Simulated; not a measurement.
# Phonon calculation of Sn2Ge

System: Sn2Ge (3 atoms in the cell).
Method: DFT PBEsol, scalar-relativistic, plane waves, PAW, no spin polarisation.

It belongs to a series of runs on one base structure; here: phonon dispersion, density of states and thermodynamics. Figures and captions count atoms from 1; the log counts them from 0 in places.

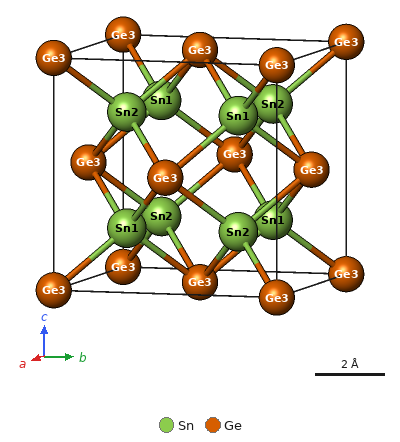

Fig. 1: The structure (ball-and-stick view of the cell 4 times as large as that of the calculation, set on its symmetry axes, seen slightly off an axis; atoms are numbered from 1 in the order of the input). An atom can appear more than once, as a periodic image. Near neighbours in the periodic cell (some may lie outside the picture): Sn has 4 Ge at 2.97 Å; Ge has 8 Sn at 2.97 Å.

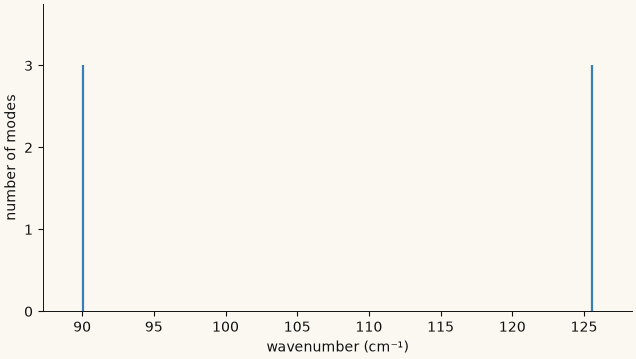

Fig. 2: Optical phonons at the zone centre (no LO–TO term); neighbouring modes closer than 3 cm⁻¹ are counted in one stick. 6 modes from 90 to 126 cm⁻¹, none imaginary.

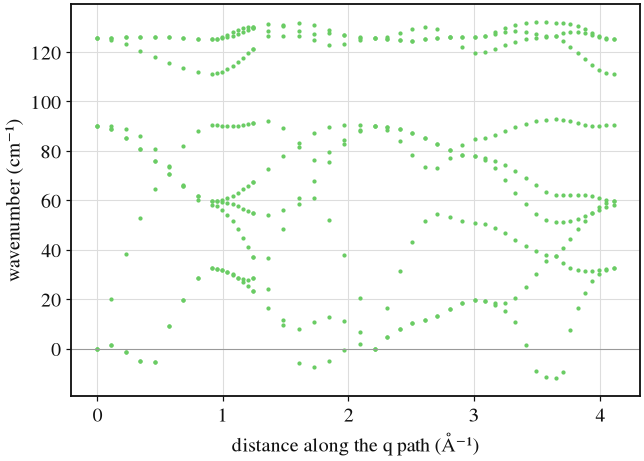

Fig. 3: Phonon frequencies along the path of the input (imaginary ones negative). The highest is 132 cm⁻¹; the lowest is 12i cm⁻¹, so the structure is dynamically unstable.

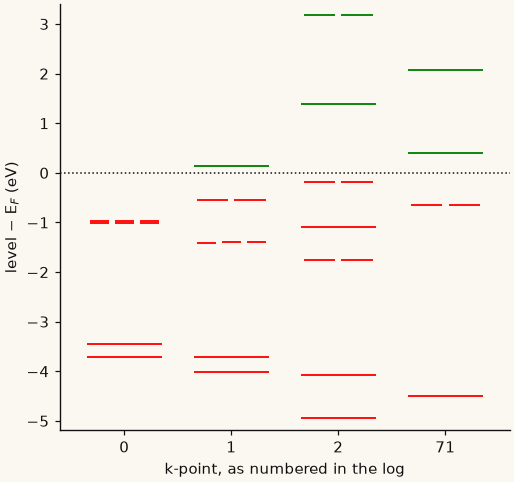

Fig. 4: Kohn–Sham levels near the Fermi level (dotted) at the few k-points that the log prints; levels within 0.02 eV of each other stand side by side. The system is metallic on the full mesh.

The input that produced these results follows, with the program's output.

The input:
```yaml
crystal:
  lattice:
    - [0.0, 3.429378349, 3.429378349]
    - [3.429378349, 0.0, 3.429378349]
    - [3.429378349, 3.429378349, 0.0]
  atoms:
    - { symbol: Sn, position: [0.75, 0.75, 0.75] }
    - { symbol: Sn, position: [0.25, 0.25, 0.25] }
    - { symbol: Ge, position: [0.0, 0.0, 0.0] }
basis:
  ecutwfc: 420
kpoints:
  mp_grid: { grid: [12, 12, 12] }
hamiltonian:
  xc: pbesol
scf:
  occupations: { method: fermi_dirac, width: 0.15 }
output:
  eigenvalues: true
phonons:
  method: dfpt
  eigenvectors: true
  qmesh: [4, 4, 4]
  temperatures: { t_max: 1000, t_step: 100 }
  qpath:
    path:
      - [[0.0, 0.0, 0.0], [0.5, 0.0, 0.5], [0.625, 0.25, 0.625]]
      - [[0.375, 0.375, 0.75], [0.0, 0.0, 0.0], [0.5, 0.5, 0.5], [0.5, 0.25, 0.75], [0.5, 0.0, 0.5]]
    npoints: 8
```

Launched with:
```bash
dft run input.yaml --threads 2 --pin off --max-ram 6144MiB --backend cpu --events-out ev --progress --plain --runs-dir out
```

What the program printed:
```
Warning: phonons: the dynamical matrix that this run interpolates holds no multipole term above the dipole-dipole one, and a site of this crystal is no centre of inversion, so its interpolated transverse optical and acoustic branches and sound speeds can stay off near Gamma, and the density of states and the thermodynamics with them. What a run solves at a wave vector of phonons.qpoints, Gamma apart, where the deck admits one, is free of this, and under fd what a larger phonons.supercell samples
band count auto-derived: 27 (N_el = 42.0; filled up to band 21; 26 by the electrons, moments and atoms)
Engine: dft, x86_64-unknown-linux-gnu
Pseudopotentials: kind: paw
Pseudopotential: Sn, paw, valence charge 14, recommended cutoff 420 eV (normal), Sn.paw
Pseudopotential: Ge, paw, valence charge 14, recommended cutoff 420 eV (normal), Ge.paw
Functional definition: PBEsol
  exchange = pbesol_x
  correlation = pbesol_c
Crystal: 3 atoms, lattice volume = 80.663 Å³
Basis set: ecut = 420 eV, 1591 PW (Γ), exchange–correlation on 72×72×72 points (8 copies of the dense FFT grid, shifted against one another)
Bands: 27, of which v1, the nominal top of the filled ones, is band 21 counted from 1 (20 counted from 0)
Symmetry: 48 space group operations
k-points: 72 of 1728
Non-local potential: Sn, projectors of the file, l = 0: 2, l = 1: 2, l = 2: 2, l = 3: 2
Non-local potential: Ge, projectors of the file, l = 0: 2, l = 1: 2, l = 2: 3, l = 3: 1
PAW form: soft (Blöchl's): semilocal exchange-correlation on the pseudo side does not see the compensation charge
PAW frozen core: Sn, regenerated for the run's functional, and the local potential with it (the file was generated under x = pbe(κ = 0.804, μ = 0.2195149727645171), c = pbe(β = 0.06672455060314922))
PAW frozen core: Ge, regenerated for the run's functional, and the local potential with it (the file was generated under x = pbe(κ = 0.804, μ = 0.2195149727645171), c = pbe(β = 0.06672455060314922))
PAW one-centre angular grid: Sn, 590 points (default); XC on 64 Gauss nodes
PAW one-centre angular grid: Ge, 590 points (default); XC on 64 Gauss nodes
Initial density: superposition of atomic densities (neutral atoms: chi_scale 0, normalization atom), corrected by the library's trained network
Initial wavefunctions: pseudopotential atomic-orbital guess
Functional: x = pbesol(κ = 0.804, μ = 0.12345679012345678), c = pbesol(β = 0.046)
SCF iter   1: F=—  HF=-16152.638983 eV  |F-HF|=—  |Δ(HF+E_count)|=         —  Δρ=2.03e-3  dr2=1.53e-3  ethr=1.77e-3  ⟨swp⟩=6.0  Hψ=8426  notcnv=0
preconditioner: auto → LDOS  [metal: Δε(μ)=0.037 eV  Ē_g=20.731 eV  σ=0.150 eV  W_gap=0.06  n_scr=14 (ndim 8)  ℏωp=26.8 eV  f_vac=0.028  D(μ)=1.29/eV (n_scr^D=8)  β→1.0]
SCF iter   2: F=—  HF=-16152.636053 eV  |F-HF|=—  |Δ(HF+E_count)|=   2.93e-3  Δρ=6.42e-4  dr2=2.78e-4  ethr=3.64e-6  ⟨swp⟩=2.0  Hψ=4060  notcnv=0
SCF iter   3: F=—  HF=-16152.635865 eV  |F-HF|=—  |Δ(HF+E_count)|=   1.88e-4  Δρ=2.60e-4  dr2=2.69e-5  ethr=6.62e-7  ⟨swp⟩=2.0  Hψ=3483  notcnv=0
SCF iter   4: F=—  HF=-16152.635846 eV  |F-HF|=—  |Δ(HF+E_count)|=   1.92e-5  Δρ=4.47e-5  dr2=1.40e-6  ethr=6.40e-8  ⟨swp⟩=2.0  Hψ=3477  notcnv=0
SCF iter   5: F=—  HF=-16152.635845 eV  |F-HF|=—  |Δ(HF+E_count)|=   4.65e-7  Δρ=2.06e-5  dr2=2.31e-7  ethr=3.34e-9  ⟨swp⟩=2.0  Hψ=3481  notcnv=0
SCF iter   6: F=—  HF=-16152.635845 eV  |F-HF|=—  |Δ(HF+E_count)|=   1.58e-7  Δρ=2.02e-6  dr2=3.55e-9  ethr=5.50e-10  ⟨swp⟩=2.0  Hψ=3476  notcnv=0
SCF iter   7: F=—  HF=-16152.635845 eV  |F-HF|=—  |Δ(HF+E_count)|=   1.04e-9  Δρ=5.27e-7  dr2=1.69e-10  ethr=8.46e-12  ⟨swp⟩=2.0  Hψ=3507  notcnv=0
SCF iter   8: F=-16152.635845 eV  HF=-16152.635845 eV  |F-HF|=7.28e-12  |Δ(HF+E_count)|=  7.28e-11  Δρ=7.93e-8  dr2=3.12e-12  ethr=1.00e-12  ⟨swp⟩=4.1  Hψ=9001  notcnv=0
SCF 1 converged in 8 iterations: F = -16152.635845 eV  dr2 = 3.12e-12
  greatest PAW one-centre occupation: 0.998 electrons in one spin orbital (limit 2), on the Ge atom at site 2 (counted from 0), in its partial waves of l = 2
Initial density: read from a saved state, or passed on in memory by an earlier SCF of this step, an earlier step, the calling program or the single point that the run made first
iter 1 solved again at ethr=3.29e-7 eV; its pass at ethr=3.10e-3 eV (dr2=1.38e-4 eV) is discarded
SCF iter   1: F=—  HF=-16152.635846 eV  |F-HF|=—  |Δ(HF+E_count)|=         —  Δρ=1.56e-6  dr2=2.23e-9  ethr=3.29e-7  ⟨swp⟩=2.5  Hψ=12609  notcnv=0
eigensolver tolerance schedule: the retry pair's looser diagonalisation over-reported the residual by 61993.60 of it (diagonalisation noise at an unbounded share of the residual, at the tolerance the schedule requests for it); recorded, not acted on — ethr = c·dr2/N_el stays at c = 1.0e-1
preconditioner: auto → LDOS  [metal: Δε(μ)=0.034 eV  Ē_g=20.770 eV  σ=0.150 eV  W_gap=0.06  n_scr=14 (ndim 8)  ℏωp=26.8 eV  f_vac=0.033  D(μ)=1.29/eV (n_scr^D=8)  β→1.0]
SCF iter   2: F=—  HF=-16152.635845 eV  |F-HF|=—  |Δ(HF+E_count)|=   4.76e-7  Δρ=1.85e-6  dr2=2.80e-9  ethr=5.31e-12  ⟨swp⟩=3.9  Hψ=5110  notcnv=0
SCF iter   3: F=—  HF=-16152.635845 eV  |F-HF|=—  |Δ(HF+E_count)|=   1.23e-9  Δρ=7.53e-7  dr2=5.58e-10  ethr=5.31e-12  ⟨swp⟩=2.0  Hψ=3424  notcnv=0
SCF iter   4: F=—  HF=-16152.635845 eV  |F-HF|=—  |Δ(HF+E_count)|=  8.37e-11  Δρ=5.97e-7  dr2=3.47e-10  ethr=1.33e-12  ⟨swp⟩=1.0  Hψ=1944  notcnv=0
SCF iter   5: F=—  HF=-16152.635845 eV  |F-HF|=—  |Δ(HF+E_count)|=  6.55e-11  Δρ=4.69e-7  dr2=2.13e-10  ethr=1.00e-12  ⟨swp⟩=1.0  Hψ=1944  notcnv=0
SCF iter   6: F=—  HF=-16152.635845 eV  |F-HF|=—  |Δ(HF+E_count)|=  7.64e-11  Δρ=1.64e-7  dr2=2.68e-11  ethr=1.00e-12  ⟨swp⟩=1.1  Hψ=1948  notcnv=0
SCF iter   7: F=-16152.635845 eV  HF=-16152.635845 eV  |F-HF|=5.46e-12  |Δ(HF+E_count)|=  1.09e-11  Δρ=6.60e-8  dr2=3.86e-12  ethr=1.00e-12  ⟨swp⟩=2.0  Hψ=4391  notcnv=0
SCF 2 converged in 7 iterations: F = -16152.635845 eV  dr2 = 3.86e-12
phonons: the bands overlap, so this run is a metal and interpolates without the dipole-dipole term. If the crystal is really an insulator or semiconductor, its LO-TO splitting is missing
NSCF: frozen V_eff on 72 k-points
NSCF: frozen V_eff on 163 k-points
DFPT response loops at q = (0, 0, 0) (fractional): preconditioner auto → Kerker (q_TF=auto, 2.447 Å⁻¹) (partly filled bands, converged f_vac=0.033); β = 1.00, the filter's whole step (`scf.mixing.beta` (0.50) is not read by the response loops under this deck's `scf.mixing.preconditioner`; to damp them name `kerker` or `kerker_dos`, under which they read `scf.mixing.beta`, and type it under 1.00, their step now; both keys bind the ground state too); Broyden in place of MSR1
NSCF: frozen V_eff on 1872 k-points
DFPT response loops at q = (0, 0, 0.25) (fractional): mixed as the last ones told, above
NSCF: frozen V_eff on 952 k-points
DFPT response loops at q = (0, 0, -0.5) (fractional): mixed as the last ones told, above
NSCF: frozen V_eff on 1020 k-points
DFPT response loops at q = (0, 0.25, 0.25) (fractional): mixed as the last ones told, above
NSCF: frozen V_eff on 3456 k-points
DFPT response loops at q = (0, 0.25, -0.5) (fractional): mixed as the last ones told, above
phonons.qmesh, q = [0.0000, 0.2500, -0.5000]: its response loops start from zero, take more passes and end by a threshold: the memory limit or budget leaves too little room for the subspace of the ground state's own states beside the solves, or none could be made (phonons.method)
NSCF: frozen V_eff on 1872 k-points
DFPT response loops at q = (0, 0.25, -0.25) (fractional): mixed as the last ones told, above
NSCF: frozen V_eff on 560 k-points
DFPT response loops at q = (0, -0.5, -0.5) (fractional): mixed as the last ones told, above
NSCF: frozen V_eff on 1020 k-points
DFPT response loops at q = (0.25, -0.5, -0.25) (fractional): mixed as the last ones told, above
SCF converged after 8 iterations
Free energy (F): -16152.635845 eV
Harris-Foulkes:  -16152.635845 eV  (|F-HF|=7.28e-12)
Internal energy: -16152.538630 eV  (E = F + TS)
E sigma→0 (E₀):  -16152.587238 eV
Entropy (-TS):   -0.097215 eV (-32.405 meV/atom)
Fermi energy:    9.413728 eV
--- Per-component energies (eV) ---
  E_band       = -336.411714
  E_kinetic    = 483.751171
  E_local      = -4330.358061  (includes V_loc(G=0)·N_el)
  E_nonlocal   = 355.284357
  E_hartree    = 2212.604237
  E_xc         = -834.346532
  E_vxc        = -259.225071  (∫ρ·V_xc dr)
  E_paw        = -10102.603926  (= ΣΔE_a)
  E_vpaw       = -1011.072907  (= ΣTr[D̂ρ^β])
  E_aug_tail   = 0.000214  (compensation charges beyond the density's cutoff)
  E_ewald      = -3938.357705
  E_core_change = 1.487616  (= ΣΔE_core)
  E_smearing   = -0.097215  (= −TS)
  E_closure    = 0.000000  (closes the sum)
  Σ components = -16152.635845   (vs F -16152.635845, Δ=0.00e0)
--- Band table (eV; the first three rows and the last of 72) ---
  k-point 0: bands = ["-15.1399", "-15.1399", "-15.1399", "-15.1283", "-15.1283", "-12.0899", "-12.0899", "-12.0437", "-12.0437", "-12.0437", "-11.9565", "-11.9565", "-11.9565", "-11.8955", "-11.8955", "-2.1706", "5.7108", "5.9544", "8.4017", "8.4017", "8.4017", "8.4530", "8.4530", "8.4530", "13.0798", "13.0798", "13.0798"]
  k-point 1: bands = ["-15.1399", "-15.1399", "-15.1399", "-15.1282", "-15.1282", "-12.0868", "-12.0868", "-12.0422", "-12.0420", "-12.0420", "-11.9582", "-11.9578", "-11.9578", "-11.8989", "-11.8989", "-2.1074", "5.3972", "5.6953", "8.0051", "8.0123", "8.0123", "8.8640", "8.8640", "9.5605", "12.8595", "12.8595", "12.9458"]
  k-point 2: bands = ["-15.1399", "-15.1399", "-15.1399", "-15.1281", "-15.1281", "-12.0775", "-12.0775", "-12.0379", "-12.0370", "-12.0370", "-11.9630", "-11.9615", "-11.9615", "-11.9088", "-11.9088", "-1.9194", "4.4717", "5.3359", "7.6635", "7.6635", "8.3229", "9.2292", "9.2292", "10.8078", "12.5993", "12.5993", "12.8604"]
  k-point 71: bands = ["-15.1400", "-15.1400", "-15.1400", "-15.1277", "-15.1271", "-12.0472", "-12.0472", "-12.0329", "-12.0208", "-11.9936", "-11.9936", "-11.9728", "-11.9714", "-11.9425", "-11.9425", "0.5751", "1.8023", "1.8023", "4.9167", "8.7683", "8.7683", "9.8124", "11.4773", "14.1621", "14.6694", "14.6694", "14.8125"]
--- Phonons (Γ-DFPT): 2 representative perturbations + reference (Σ response iterations 6) ---
  ASR residual: 5.728e-5 → 0.000e0 eV/Å²; symmetrization residual: 3.602e-7 eV/Å²
  ASR residual per site (eV/Å²): 5.73e-5 5.73e-5 4.49e-5
  Γ frequencies (cm⁻¹): 0.00 0.00 0.00 90.09 90.09 90.09 125.53 125.53 125.53
--- Phonons (arbitrary-q DFPT): 8 irreducible q on the 4×4×4 mesh ---
  q = [0.0000, 0.0000, 0.0000] (star 1, of the zone-centre solve; hermiticity 2.24e-7, symmetrization 3.06e-12): -0.00 0.00 0.00 90.09 90.09 90.09 125.53 125.53 125.53
  q = [0.0000, 0.0000, 0.2500] (star 8, 2 solved perturbations on 936 of 1728 k-point pairs; hermiticity 3.96e-6, symmetrization 6.89e-12): 11.54 11.54 51.51 73.43 85.11 85.11 125.15 125.15 130.23
  q = [0.0000, 0.0000, -0.5000] (star 4, 2 solved perturbations on 476 of 1728 k-point pairs; hermiticity 4.01e-6, symmetrization 1.69e-12): 19.68 19.68 50.92 77.75 77.75 85.01 119.64 126.16 126.16
  q = [0.0000, 0.2500, 0.2500] (star 6, 4 solved perturbations in 1608 linear systems a pass and spin channel, the states on 510 of 1728 k-point pairs; hermiticity 7.21e-6, symmetrization 1.84e-12): -5.57 -5.57 64.46 75.73 75.73 80.69 117.86 126.06 126.06
  q = [0.0000, 0.2500, -0.5000] (star 24, 4 solved perturbations in 5328 linear systems a pass and spin channel, the states on 1728 of 1728 k-point pairs; hermiticity 2.74e-5, symmetrization 5.79e-12): 12.44 19.43 49.04 65.17 69.27 86.17 120.11 129.59 130.98
  q = [0.0000, 0.2500, -0.2500] (star 12, 4 solved perturbations in 2892 linear systems a pass and spin channel, the states on 936 of 1728 k-point pairs; hermiticity 3.76e-6, symmetrization 4.97e-12): -0.73 7.52 55.49 58.97 81.49 84.41 126.18 129.42 131.64
  q = [0.0000, -0.5000, -0.5000] (star 3, 4 solved perturbations in 886 linear systems a pass and spin channel, the states on 280 of 1728 k-point pairs; hermiticity 1.08e-5, symmetrization 1.51e-12): 32.43 32.43 58.21 59.58 59.58 90.48 111.29 125.14 125.14
  q = [0.2500, -0.5000, -0.2500] (star 6, 4 solved perturbations in 1544 linear systems a pass and spin channel, the states on 510 of 1728 k-point pairs; hermiticity 1.70e-5, symmetrization 4.59e-12): -11.96 37.45 37.45 51.11 62.04 92.80 126.26 126.26 131.95
  sum rule: each row above includes the acoustic sum rule's correction from the zone centre's row sums; it moved no ω² by more than (0.41 cm⁻¹)²
  mesh force constants: q→R imaginary residual 5.35e-18; ASR residual 5.728e-5 → 0.000e0 eV/Å²; symmetrization residual 1.776e-15 eV/Å²
  interpolated dispersion: 50 rows × 9 modes
  density of states and harmonic sums: on the 16×16×16 q-mesh, interpolated from the force constants of a 4×4×4 supercell (no non-analytic term)
  largest difference from the sums on the solved wave vectors: F 1.27e-1 eV, S 1.52e-4 and C_V 2.51e-5 eV/K
  zero-point energy: 0.042323 eV/cell   skipped modes (ω ≤ 0): 39, of them read as no rigid motion or as one in doubt: 36 (2.241e-1 modes/cell left out, lowest -11.96 cm⁻¹)   left out of the sums: 2.50e-2 of the cell's modes: C_V's classical limit lies that fraction below 3 k_B per atom; for a crystal, a wire or a layer, F and S can be off by more, and a phonons.interpolated_qmesh denser along its periods is the remedy for the sampling
```

File phthermo.tsv:
```
# format = dft-phthermo/1
# interpolated_qmesh = 16 16 16
# force_constants_supercell = 4 4 4
# non_analytic_term = not included (the non-analytic LO-TO correction is not applied to the interpolated dynamical matrix; polar crystals: no LO-TO splitting at GAMMA, and LO and other optical branches, acoustic branches and sound speeds, and with them the density of states and the thermodynamics, can be off between the wave vectors that the force constants were sampled on, most near GAMMA; a larger extent of the force constants narrows that region and is not shown to mend the acoustic slopes)
# zero_point_energy_ev = 4.2322668408e-2
# n_skipped_modes = 39
# share_of_modes_left_out = 2.4983723958e-2
# vibrations_at_or_below_zero_n_entries = 36
# vibrations_at_or_below_zero_modes_per_cell = 2.2412109375e-1
# vibrations_at_or_below_zero_lowest_omega_inv_cm = -11.962
# rigid_motions_known_by = geometry
# t_k	f_vib_ev	s_ev_per_k	c_v_ev_per_k
0.0000	4.2322668408e-2	0.0000000000e0	0.0000000000e0
100.0000	-6.9739044838e-3	9.2362108357e-4	6.6642519615e-4
200.0000	-1.2622005333e-1	1.4124924173e-3	7.3152563549e-4
300.0000	-2.8341902751e-1	1.7121861549e-3	7.4502212298e-4
400.0000	-4.6589562811e-1	1.9272771390e-3	7.4986452036e-4
500.0000	-6.6731047135e-1	2.0948754884e-3	7.5212721722e-4
600.0000	-8.8386698045e-1	2.2321238277e-3	7.5336205933e-4
700.0000	-1.1130371937e0	2.3483155732e-3	7.5410858722e-4
800.0000	-1.3530168187e0	2.4490465791e-3	7.5459390279e-4
900.0000	-1.6024533235e0	2.5379453224e-3	7.5492699366e-4
1000.0000	-1.8602951061e0	2.6174978202e-3	7.5516543155e-4
```

Key numbers:

- outcome: converged
- space group (tolerance 0.01 Å): Fm-3m (225)
- electrons treated: 42
- free energy: −16152.6358 eV
- Fermi energy: 9.414 eV
- gap on the k-point mesh: none (metallic)
- hardware: 2 threads of Intel Xeon @ 2.70GHz, 189 GiB of memory available, shared host
- wall time: 45 min (CPU time 88 min)
- peak memory: 5.4 GiB

Results are sensitive to the k-point mesh.
